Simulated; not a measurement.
**Transmission past a defect: Ta wire along [110], 4 atoms a period, NO placed on top of one Ta**

What does the defect do to the conductance?

Method: DFT PBE, plane waves, PAW; relaxation of a wire's period, in the first sound run; inputs show where later runs differ.

## Step 1: Starting point

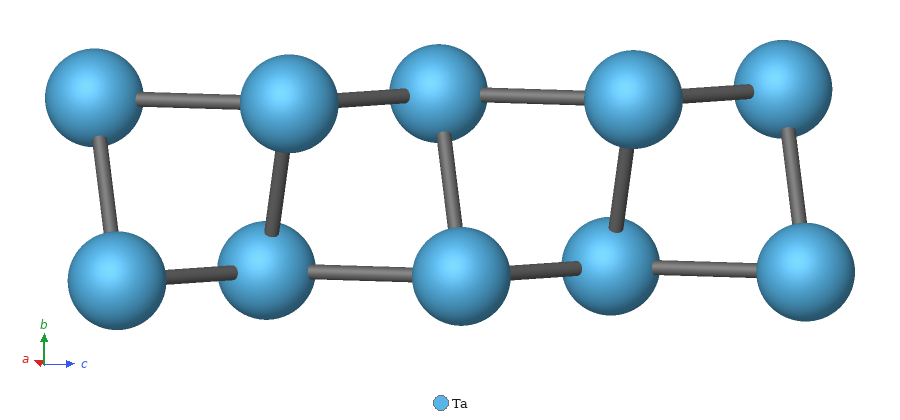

The cell as given, from the side, with the c axis across the page (tantalum blue). 1×1×2 cells are drawn. Some periodic images of atoms are drawn too.

The cell holds 4 atoms: 4 Ta. Cell: a = 8.460 Å, b = 9.148 Å, c = 4.695 Å, α = 90.0°, β = 90.0°, γ = 90.0°. Vacuum lies along a and b. The structure's axis is c.

## Step 2: Relaxing the period

Band widths follow the bond lengths, so the wire is relaxed first. The atoms and the third cell vector are free; the box across stays fixed as vacuum. A Fermi-Dirac smearing is set since the result may be a metal. The pressure printed is a third of the stress's trace over the whole box, vacuum included; only the stress along the axis is relaxed.

input.yaml reads:

```yaml
crystal:
  lattice:
    - [8.46, 0.0, 0.0]
    - [0.0, 9.148, 0.0]
    - [0.0, 0.0, 4.6951890271]
  atoms:
    - { symbol: Ta, position: [0.401891253, 0.371665938, 0.0] }
    - { symbol: Ta, position: [0.401891253, 0.628289737, 0.5] }
    - { symbol: Ta, position: [0.598108747, 0.371665938, 0.5] }
    - { symbol: Ta, position: [0.598108747, 0.628289737, 0.0] }
kpoints:
  mp_grid: { grid: [1, 1, 18] }
scf:
  occupations: { method: fermi_dirac, width: 0.05 }
hamiltonian:
  xc: pbe
relax:
  cell: { fix: [a, b, alpha, beta, gamma] }
  max_steps: 60
```

Run with:

```console
$ dft run input.yaml --threads 4 --pin off --max-ram 16384MiB --backend cpu --events-out ev --progress --plain --runs-dir out
```

Numbers of over 12 decimals in the logs are rounded to 6 here.

Output:

```text
Engine: dft, aarch64-unknown-linux-gnu
Pseudopotentials: kind: paw
Pseudopotential: Ta, paw, valence charge 13, recommended cutoff 420 eV (normal), Ta.paw
Functional definition: PBE
  parameter kappa = 0.804
  parameter beta = 0.066725
  exchange = pbe_x(kappa = kappa, mu = beta*pi^2/3)
  correlation = pbe_c(beta = beta)
Crystal: 4 atoms, lattice volume = 363.370 Å³
Basis set: ecut = 420 eV, 7085 PW (Γ), exchange–correlation on 120×128×64 points (8 copies of the dense FFT grid, shifted against one another)
Bands: 32, of which v1, the nominal top of the filled ones, is band 26 counted from 1 (25 counted from 0)
Symmetry: 8 space group operations
Space group: Pccm (ITA 49), of the structure as read, at distance tolerance 7.1e-5 Å
k-points: 10 of 18
Non-local potential: Ta, projectors of the file, l = 0: 3, l = 1: 2, l = 2: 2, l = 3: 1
PAW form: soft (Blöchl's): semilocal exchange-correlation on the pseudo side does not see the compensation charge
PAW one-centre angular grid: Ta, 590 points (default); XC on 64 Gauss nodes
Initial density: superposition of atomic densities (neutral atoms: chi_scale 0, normalization atom), corrected by the library's trained network
Initial wavefunctions: pseudopotential atomic-orbital guess
Functional: x = pbe(κ = 0.804, μ = 0.219515), c = pbe(β = 0.066725)
SCF iter   1: F=—  HF=-39715.228304 eV  |F-HF|=—  |Δ(HF+E_count)|=         —  Δρ=5.86e-3  dr2=1.96e-1  ethr=1.77e-3  ⟨swp⟩=7.4  Hψ=1383  notcnv=0
preconditioner: auto → LDOS  [metal: Δε(μ)=0.110 eV  Ē_g=2.235 eV  σ=0.050 eV  W_gap=0.50  n_scr=42 (ndim 8)  ℏωp=8.7 eV  f_vac=0.492  D(μ)=4.70/eV (n_scr^D=18)  β→1.0]
SCF iter   2: F=—  HF=-39715.208051 eV  |F-HF|=—  |Δ(HF+E_count)|=   2.03e-2  Δρ=1.84e-3  dr2=1.32e-2  ethr=3.76e-4  ⟨swp⟩=3.9  Hψ=596  notcnv=0
SCF iter   3: F=—  HF=-39715.210360 eV  |F-HF|=—  |Δ(HF+E_count)|=   2.31e-3  Δρ=8.27e-4  dr2=8.91e-3  ethr=2.53e-5  ⟨swp⟩=2.3  Hψ=595  notcnv=0
SCF iter   4: F=—  HF=-39715.209188 eV  |F-HF|=—  |Δ(HF+E_count)|=   1.17e-3  Δρ=2.12e-4  dr2=3.97e-4  ethr=1.71e-5  ⟨swp⟩=2.1  Hψ=457  notcnv=0
SCF iter   5: F=—  HF=-39715.209226 eV  |F-HF|=—  |Δ(HF+E_count)|=   3.84e-5  Δρ=5.56e-5  dr2=1.81e-5  ethr=7.63e-7  ⟨swp⟩=2.5  Hψ=580  notcnv=0
SCF iter   6: F=—  HF=-39715.209403 eV  |F-HF|=—  |Δ(HF+E_count)|=   1.77e-4  Δρ=1.33e-5  dr2=8.51e-7  ethr=3.49e-8  ⟨swp⟩=2.6  Hψ=515  notcnv=0
SCF iter   7: F=—  HF=-39715.209404 eV  |F-HF|=—  |Δ(HF+E_count)|=   1.24e-6  Δρ=4.26e-6  dr2=1.38e-7  ethr=1.92e-10  ⟨swp⟩=6.6  Hψ=1365  notcnv=0
SCF iter   8: F=-39715.209404 eV  HF=-39715.209404 eV  |F-HF|=9.58e-9  |Δ(HF+E_count)|=   2.97e-8  Δρ=1.59e-6  dr2=2.26e-8  ethr=1.92e-10  ⟨swp⟩=5.5  Hψ=1231  notcnv=0
SCF 1 converged in 8 iterations: F = -39715.209404 eV  dr2 = 2.26e-8
  greatest PAW one-centre occupation: 0.999 electrons in one spin orbital (limit 2), on the Ta atom at site 3 (counted from 0), in its partial waves of l = 0
relax step   1: F+E_penalty+E_count = -39715.20940403 eV  Δ(F+E_penalty+E_count) = +0.000e0 eV  max|allowed force component| = 3.138e0 eV/Å  Δτ_max = 0.0000 Å  P = -5.946 GPa  Ω = 363.370 Å³  fix = [a, b, alpha, beta, gamma]  reactions: a -2.484, b -6.219 GPa  (8 SCF iters, dr2 threshold 1.00e-7 eV, accepted)
Crystal: 4 atoms, lattice volume = 354.037 Å³
Basis set: ecut = 420 eV, 6925 PW (Γ), exchange–correlation on 120×128×64 points (8 copies of the dense FFT grid, shifted against one another)
Initial density: handed on by an earlier stage of this run
Initial wavefunctions: those handed on with the density
SCF iter   1: F=—  HF=-39717.934567 eV  |F-HF|=—  |Δ(HF+E_count)|=         —  Δρ=1.69e-2  dr2=2.37e0  ethr=3.10e-3  ⟨swp⟩=10.1  Hψ=1692  notcnv=0
preconditioner: auto → LDOS  [metal: Δε(μ)=0.077 eV  Ē_g=2.864 eV  σ=0.050 eV  W_gap=0.34  n_scr=42 (ndim 8)  ℏωp=8.8 eV  f_vac=0.552  D(μ)=4.74/eV (n_scr^D=18)  β→1.0]
SCF iter   2: F=—  HF=-39717.618915 eV  |F-HF|=—  |Δ(HF+E_count)|=   3.16e-1  Δρ=1.21e-2  dr2=1.36e0  ethr=3.10e-3  ⟨swp⟩=4.9  Hψ=896  notcnv=0
SCF iter   3: F=—  HF=-39717.443567 eV  |F-HF|=—  |Δ(HF+E_count)|=   1.75e-1  Δρ=2.39e-3  dr2=4.96e-2  ethr=2.61e-3  ⟨swp⟩=3.0  Hψ=559  notcnv=0
SCF iter   4: F=—  HF=-39717.440752 eV  |F-HF|=—  |Δ(HF+E_count)|=   2.82e-3  Δρ=7.83e-4  dr2=4.54e-3  ethr=9.54e-5  ⟨swp⟩=2.1  Hψ=569  notcnv=0
SCF iter   5: F=—  HF=-39717.441524 eV  |F-HF|=—  |Δ(HF+E_count)|=   7.72e-4  Δρ=2.80e-4  dr2=5.98e-4  ethr=8.73e-6  ⟨swp⟩=2.0  Hψ=464  notcnv=0
SCF iter   6: F=—  HF=-39717.441625 eV  |F-HF|=—  |Δ(HF+E_count)|=   1.02e-4  Δρ=8.26e-5  dr2=2.50e-5  ethr=1.15e-6  ⟨swp⟩=2.0  Hψ=431  notcnv=0
SCF iter   7: F=—  HF=-39717.441816 eV  |F-HF|=—  |Δ(HF+E_count)|=   1.91e-4  Δρ=2.13e-5  dr2=2.36e-6  ethr=4.80e-8  ⟨swp⟩=2.1  Hψ=427  notcnv=0
SCF iter   8: F=-39717.441818 eV  HF=-39717.441818 eV  |F-HF|=1.28e-7  |Δ(HF+E_count)|=   1.71e-6  Δρ=5.61e-6  dr2=1.20e-7  ethr=7.69e-10  ⟨swp⟩=6.3  Hψ=1276  notcnv=0
SCF 2 converged in 8 iterations: F = -39717.441818 eV  dr2 = 1.20e-7
  greatest PAW one-centre occupation: 1.000 electrons in one spin orbital (limit 2), on the Ta atom at site 3 (counted from 0), in its partial waves of l = 0
relax step   2: F+E_penalty+E_count = -39717.44181814 eV  Δ(F+E_penalty+E_count) = -2.232e0 eV  max|allowed force component| = 1.410e0 eV/Å  Δτ_max = 0.1950 Å  P = -1.239 GPa  Ω = 354.037 Å³  energy of the carried Pulay correction = +5.215e-4 eV  fix = [a, b, alpha, beta, gamma]  reactions: a +2.047, b -1.775 GPa  (8 SCF iters, dr2 threshold 4.00e-7 eV, accepted)
Crystal: 4 atoms, lattice volume = 343.350 Å³
Basis set: ecut = 420 eV, 6689 PW (Γ), exchange–correlation on 120×128×64 points (8 copies of the dense FFT grid, shifted against one another)
iter 1 solved again at ethr=2.46e-3 eV; its pass at ethr=3.10e-3 eV (dr2=1.28e0 eV) is discarded
SCF iter   1: F=—  HF=-39718.493558 eV  |F-HF|=—  |Δ(HF+E_count)|=         —  Δρ=1.51e-2  dr2=1.30e0  ethr=2.46e-3  ⟨swp⟩=1.0  Hψ=2204  notcnv=0
preconditioner: auto → LDOS  [metal: Δε(μ)=0.056 eV  Ē_g=2.943 eV  σ=0.050 eV  W_gap=0.27  n_scr=42 (ndim 8)  ℏωp=9.0 eV  f_vac=0.550  D(μ)=3.67/eV (n_scr^D=10)  β→1.0]
SCF iter   2: F=—  HF=-39718.504947 eV  |F-HF|=—  |Δ(HF+E_count)|=   1.14e-2  Δρ=1.00e-2  dr2=1.31e0  ethr=2.46e-3  ⟨swp⟩=3.8  Hψ=616  notcnv=0
SCF iter   3: F=—  HF=-39718.298193 eV  |F-HF|=—  |Δ(HF+E_count)|=   2.07e-1  Δρ=2.09e-3  dr2=1.88e-2  ethr=2.46e-3  ⟨swp⟩=2.9  Hψ=526  notcnv=0
SCF iter   4: F=—  HF=-39718.299825 eV  |F-HF|=—  |Δ(HF+E_count)|=   1.63e-3  Δρ=3.90e-4  dr2=1.03e-3  ethr=3.61e-5  ⟨swp⟩=2.0  Hψ=611  notcnv=0
[...]
relax step   8: F+E_penalty+E_count = -39720.95144943 eV  Δ(F+E_penalty+E_count) = -5.339e-1 eV  max|allowed force component| = 3.948e-1 eV/Å  Δτ_max = 0.0516 Å  P = -0.129 GPa  Ω = 253.896 Å³  energy of the carried Pulay correction = +7.114e-3 eV  fix = [a, b, alpha, beta, gamma]  reactions: a +0.653, b +1.276 GPa  (7 SCF iters, dr2 threshold 4.00e-7 eV, accepted)
relax step   9: F+E_penalty+E_count = -39721.00758568 eV  Δ(F+E_penalty+E_count) = -5.614e-2 eV  max|allowed force component| = 2.887e-1 eV/Å  Δτ_max = 0.0642 Å  P = +1.277 GPa  Ω = 236.180 Å³  energy of the carried Pulay correction = +8.509e-3 eV  fix = [a, b, alpha, beta, gamma]  reactions: a +1.320, b +0.600 GPa  (8 SCF iters, dr2 threshold 4.00e-7 eV, accepted)
relax step  10: F+E_penalty+E_count = -39720.99928870 eV  Δ(F+E_penalty+E_count) = +8.297e-3 eV  max|allowed force component| = 4.328e-1 eV/Å  Δτ_max = 0.0294 Å  P = -0.718 GPa  Ω = 238.103 Å³  energy of the carried Pulay correction = +8.354e-3 eV  fix = [a, b, alpha, beta, gamma]  (8 SCF iters, dr2 threshold 4.00e-7 eV, rejected (line search))
relax step  11: F+E_penalty+E_count = -39721.02431126 eV  Δ(F+E_penalty+E_count) = -1.673e-2 eV  max|allowed force component| = 7.900e-2 eV/Å  Δτ_max = 0.0064 Å  P = +0.652 GPa  Ω = 237.482 Å³  energy of the carried Pulay correction = +8.404e-3 eV  fix = [a, b, alpha, beta, gamma]  reactions: a +0.712, b +0.174 GPa  (10 SCF iters, accepted)
relax step  12: F+E_penalty+E_count = -39721.04570972 eV  Δ(F+E_penalty+E_count) = -2.140e-2 eV  max|allowed force component| = 1.435e-1 eV/Å  Δτ_max = 0.0114 Å  P = +0.171 GPa  Ω = 240.959 Å³  energy of the carried Pulay correction = +8.125e-3 eV  fix = [a, b, alpha, beta, gamma]  reactions: a +0.130, b -0.114 GPa  (7 SCF iters, dr2 threshold 4.00e-7 eV, accepted)
relax step  13: F+E_penalty+E_count = -39720.93853997 eV  Δ(F+E_penalty+E_count) = +1.072e-1 eV  max|allowed force component| = 4.818e-1 eV/Å  Δτ_max = 0.0598 Å  P = +0.049 GPa  Ω = 254.257 Å³  energy of the carried Pulay correction = +7.086e-3 eV  fix = [a, b, alpha, beta, gamma]  (8 SCF iters, dr2 threshold 4.00e-7 eV, rejected (line search))
relax step  14: F+E_penalty+E_count = -39721.05689854 eV  Δ(F+E_penalty+E_count) = -1.119e-2 eV  max|allowed force component| = 7.669e-2 eV/Å  Δτ_max = 0.0242 Å  P = +0.250 GPa  Ω = 245.613 Å³  energy of the carried Pulay correction = +7.756e-3 eV  fix = [a, b, alpha, beta, gamma]  reactions: a +0.602, b +0.479 GPa  (11 SCF iters, accepted)
relax step  15: F+E_penalty+E_count = -39721.05958250 eV  Δ(F+E_penalty+E_count) = -2.684e-3 eV  max|allowed force component| = 3.119e-2 eV/Å  Δτ_max = 0.0092 Å  P = +0.208 GPa  Ω = 243.822 Å³  energy of the carried Pulay correction = +7.897e-3 eV  fix = [a, b, alpha, beta, gamma]  reactions: a +0.345, b +0.192 GPa  (7 SCF iters, dr2 threshold 3.68e-7 eV, accepted)
relax step  16: F+E_penalty+E_count = -39721.05986361 eV  Δ(F+E_penalty+E_count) = -2.811e-4 eV  max|allowed force component| = 2.936e-3 eV/Å  Δτ_max = 0.0023 Å  P = +0.224 GPa  Ω = 244.249 Å³  energy of the carried Pulay correction = +7.864e-3 eV  fix = [a, b, alpha, beta, gamma]  reactions: a +0.412, b +0.268 GPa  (6 SCF iters, dr2 threshold 6.08e-8 eV, accepted)
Basis set: ecut = 420 eV, 4789 PW (Γ), exchange–correlation on 120×128×48 points (8 copies of the dense FFT grid, shifted against one another)
Initial wavefunctions: pseudopotential atomic-orbital guess (no wavefunctions were taken with the density)
iter 1 solved again at ethr=1.12e-7 eV; its pass at ethr=3.10e-3 eV (dr2=5.82e-5 eV) is discarded
SCF iter   1: F=—  HF=-39721.057797 eV  |F-HF|=—  |Δ(HF+E_count)|=         —  Δρ=6.82e-5  dr2=1.18e-6  ethr=1.12e-7  ⟨swp⟩=4.8  Hψ=2429  notcnv=0
preconditioner: auto → LDOS  [metal: Δε(μ)=0.086 eV  Ē_g=3.200 eV  σ=0.050 eV  W_gap=0.41  n_scr=32 (ndim 8)  ℏωp=10.6 eV  f_vac=0.488  D(μ)=4.41/eV (n_scr^D=20)  β→1.0]
SCF iter   2: F=—  HF=-39721.057845 eV  |F-HF|=—  |Δ(HF+E_count)|=   4.78e-5  Δρ=4.83e-6  dr2=7.70e-8  ethr=2.27e-9  ⟨swp⟩=2.4  Hψ=587  notcnv=0
SCF iter   3: F=—  HF=-39721.057845 eV  |F-HF|=—  |Δ(HF+E_count)|=   5.18e-9  Δρ=2.38e-6  dr2=5.73e-8  ethr=1.48e-10  ⟨swp⟩=2.9  Hψ=670  notcnv=0
SCF iter   4: F=—  HF=-39721.057845 eV  |F-HF|=—  |Δ(HF+E_count)|=   9.91e-9  Δρ=7.82e-7  dr2=4.34e-9  ethr=1.10e-10  ⟨swp⟩=2.0  Hψ=418  notcnv=0
SCF iter   5: F=—  HF=-39721.057845 eV  |F-HF|=—  |Δ(HF+E_count)|=  6.11e-10  Δρ=2.42e-7  dr2=5.94e-10  ethr=8.35e-12  ⟨swp⟩=2.9  Hψ=561  notcnv=0
SCF iter   6: F=-39721.057845 eV  HF=-39721.057845 eV  |F-HF|=7.28e-12  |Δ(HF+E_count)|=  7.28e-11  Δρ=6.85e-8  dr2=2.32e-11  ethr=1.00e-12  ⟨swp⟩=4.1  Hψ=1402  notcnv=0
SCF 17 converged in 6 iterations: F = -39721.057845 eV  dr2 = 2.32e-11
relax step  17: F+E_penalty+E_count = -39721.05784455 eV  Δ(F+E_penalty+E_count) = +2.019e-3 eV  max|allowed force component| = 2.498e-3 eV/Å  Δτ_max = 0.0000 Å  P = +0.218 GPa  Ω = 244.249 Å³  fix = [a, b, alpha, beta, gamma]  reactions: a +0.409, b +0.264 GPa  stress off target by 1.94e-2 GPa on what of the cell is left free  SCF on the basis re-selected at this cell (its energy is not comparable with the rows above)  (6 SCF iters)
basis re-selected at this cell: Δ(F+E_penalty+E_count) = +2.019e-3 eV, ΔP = -0.006 GPa vs the last step (what re-selecting the basis moved, of the pressure what is left beyond the Pulay correction that the steps carried, after the strain that the cell walked since its last selection, with what the two solves' SCF thresholds leave and, on support functions, any second-order correction that the steps lacked; it is no measure of the basis error at this ecutwfc). The dense FFT grid was sized anew with the basis: this SCF ran on 60×64×24 points, the steps before it on 60×64×32, so part of this shift can come from that change (see relax.cell in the input reference). [rest of the remark cut]
SCF converged after 6 iterations
Free energy (F): -39721.057845 eV
Harris-Foulkes:  -39721.057845 eV  (|F-HF|=7.28e-12)
Internal energy: -39721.021176 eV  (E = F + TS)
E sigma→0 (E₀):  -39721.039510 eV
Entropy (-TS):   -0.036668 eV (-9.167 meV/atom)
Fermi energy:    3.617967 eV
--- Per-component energies (eV) ---
  E_band       = -1217.305494
  E_kinetic    = 1458.424029
  E_local      = -11657.141797  (includes V_loc(G=0)·N_el)
  E_nonlocal   = 66.816544
  E_hartree    = 5086.425697
  E_xc         = -866.671195
  E_vxc        = -806.518039  (∫ρ·V_xc dr)
  E_paw        = -33587.222153  (= ΣΔE_a)
  E_vpaw       = -451.738393  (= ΣTr[D̂ρ^β])
  E_aug_tail   = 0.000593  (compensation charges beyond the density's cutoff)
  E_ewald      = -221.652894
  E_smearing   = -0.036668  (= −TS)
  E_closure    = -0.000000  (closes the sum)
  Σ components = -39721.057845   (vs F -39721.057845, Δ=0.00e0)
--- Forces (eV/Å), atoms counted from 1 ---
  atom   1  Ta     0.00159927     0.00249836    -0.00000000
  atom   2  Ta     0.00159927    -0.00249836    -0.00000000
  atom   3  Ta    -0.00159927     0.00249836     0.00000000
  atom   4  Ta    -0.00159927    -0.00249836     0.00000000
  max |Σ_I F_I| component: 4.34e-19 eV/Å
--- Stress (GPa, compression-positive) ---
        0.408770      -0.000000      -0.000000
       -0.000000       0.264222      -0.000000
       -0.000000      -0.000000      -0.019436
  P = ⅓ Tr σ = 0.2179 GPa (2.179 kbar)
--- Relaxed structure (16 steps of the walk, 14 accepted, 1 SCFs on fresh bases) ---
  F+E_penalty+E_count = -39721.05784455 eV   max|allowed force component| = 2.498e-3 eV/Å   (the final SCF, on the basis selected at the relaxed cell)
  cell:  # Å, volume = 244.2490 Å³
    - [8.46, 0, 0]
    - [0, 9.148, 0]
    - [0, 0, 3.155995]
  atoms:
    - { symbol: Ta, position: [0.374745, 0.384383, 0] }
    - { symbol: Ta, position: [0.374745, 0.615573, 0.5] }
    - { symbol: Ta, position: [0.625255, 0.384383, 0.5] }
    - { symbol: Ta, position: [0.625255, 0.615573, 0] }
```

The job ended after 33 s (4 threads of Arm Neoverse V1, shared host; peak memory 0.67 GiB; 2.1 min of CPU time).

The steps of the relaxation:

| step | energy less that of the first step (eV) | largest force component (eV/Å) | pressure (GPa) | volume (Å³) |
| --- | --- | --- | --- | --- |
| 1 | 0.0000 | 3.1380 | -5.95 | 363.37 |
| 2 | -2.2324 | 1.4103 | -1.24 | 354.04 |
| 3 | -3.0907 | 0.6302 | -0.50 | 343.35 |
| 4 | -3.4864 | 0.3980 | -1.34 | 325.68 |
| 5 | -3.8419 | 0.3758 | -0.26 | 307.51 |
| 6 | -4.4412 | 0.9974 | 0.05 | 289.34 |
| 7 | -5.2082 | 0.4615 | -0.65 | 271.61 |
| 8 | -5.7420 | 0.3948 | -0.13 | 253.90 |
| 9 | -5.7982 | 0.2887 | 1.28 | 236.18 |
| 10 | -5.7899 | 0.4328 | -0.72 | 238.10 |
| 11 | -5.8149 | 0.0790 | 0.65 | 237.48 |
| 12 | -5.8363 | 0.1435 | 0.17 | 240.96 |
| 13 | -5.7291 | 0.4818 | 0.05 | 254.26 |
| 14 | -5.8475 | 0.0767 | 0.25 | 245.61 |
| 15 | -5.8502 | 0.0312 | 0.21 | 243.82 |
| 16 | -5.8505 | 0.0029 | 0.22 | 244.25 |
| 17* | -5.8484 | 0.0025 | 0.22 | 244.25 |

Relaxation steps marked * repeat the geometry before them on a plane-wave basis chosen anew for their cell, so energy and pressure can jump there. Relaxation steps 10, 13 were tried and not accepted.

The run keeps the 8 symmetry operations that it works with, so distortions that break them were not tested.

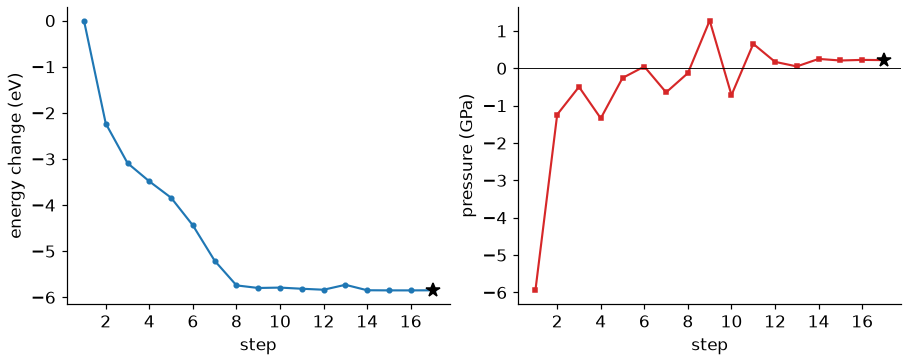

Energy and pressure along the relaxation. Stars mark steps on a basis chosen anew.

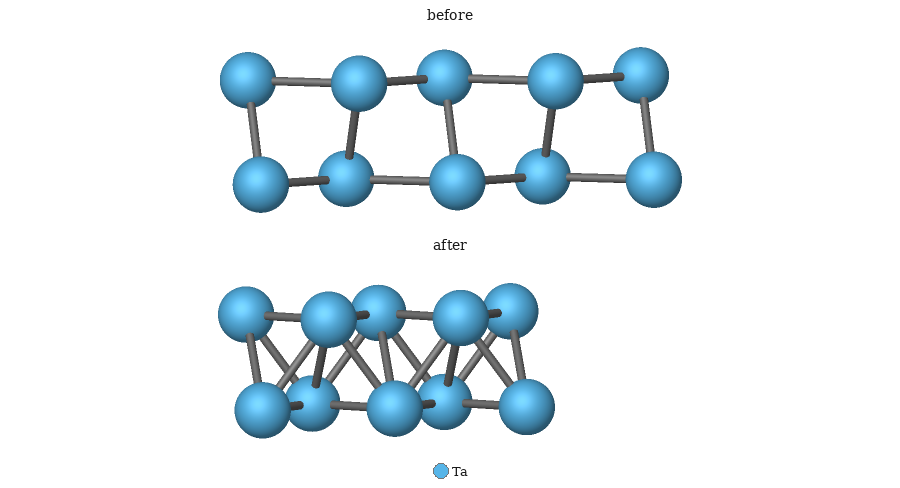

Before and after, at one scale.

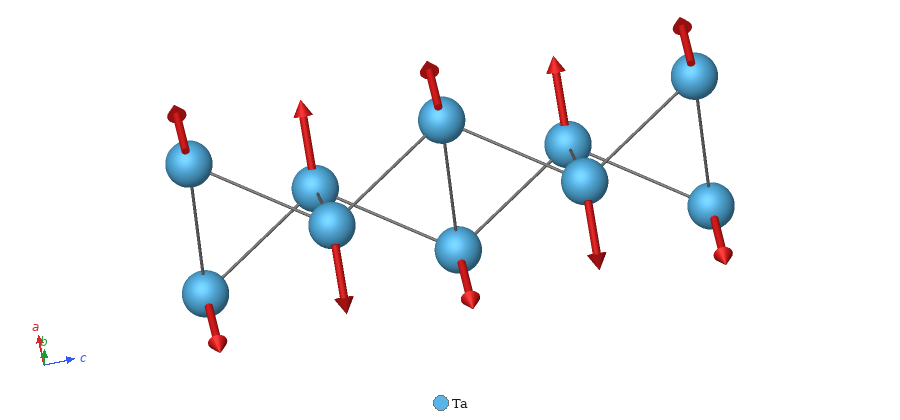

Displacements in the relaxation, exaggerated, measured against the changing cell; the longest in the cell stands for 0.26 Å. 1×1×2 cells are drawn. Some periodic images of atoms are drawn too.

| cell as run | before | after | change |
| --- | --- | --- | --- |
| c (Å) | 4.695 | 3.156 | -32.8 % |

The atoms that moved most (Å, along periodic axes as changes of fractional coordinates times the final cell, across vacuum about the mean position):

| atom | dx | dy | dz | length |
| --- | --- | --- | --- | --- |
| Ta1 | -0.230 | 0.116 | 0.000 | 0.257 |
| Ta2 | -0.230 | -0.116 | 0.000 | 0.257 |
| Ta3 | 0.230 | 0.116 | 0.000 | 0.257 |
| Ta4 | 0.230 | -0.116 | 0.000 | 0.257 |

Final coordinates:

```cif
data_structure
_symmetry_space_group_name_H-M 'P 1'
_symmetry_Int_Tables_number 1
_cell_length_a 8.4600
_cell_length_b 9.1480
_cell_length_c 3.1560
_cell_angle_alpha 90.000
_cell_angle_beta 90.000
_cell_angle_gamma 90.000
_cell_volume 244.25
loop_
_atom_site_label
_atom_site_type_symbol
_atom_site_fract_x
_atom_site_fract_y
_atom_site_fract_z
_atom_site_occupancy
Ta1 Ta 0.37475 0.38438 0.00000 1
Ta2 Ta 0.37475 0.61557 0.50000 1
Ta3 Ta 0.62525 0.38438 0.50000 1
Ta4 Ta 0.62525 0.61557 0.00000 1
```

This step gave:

```yaml
energy_at_zero_smearing: -39721.0395 eV
cell_length_along_the_wire: 3.156 Å
```

The cell's length comes to 3.156 Å with spin left out. That is -33 % against the start, more than a small adjustment. 4 contacts a cell pass between under 1.1 and over 1.27 times the sum of covalent radii, so the wire has rearranged from the shape that names it.

(Continued in part 2 of 5.)

[Logs are printed without paths, hosts, clocks, repeated set-up lines and the standing remarks that a program may print on its own settings, such as how far it seeks lower states.]

[Hosts, paths, dates, database ids (printed as entryN), source tags and the programs' standing remarks are cut or masked in the printed files.]
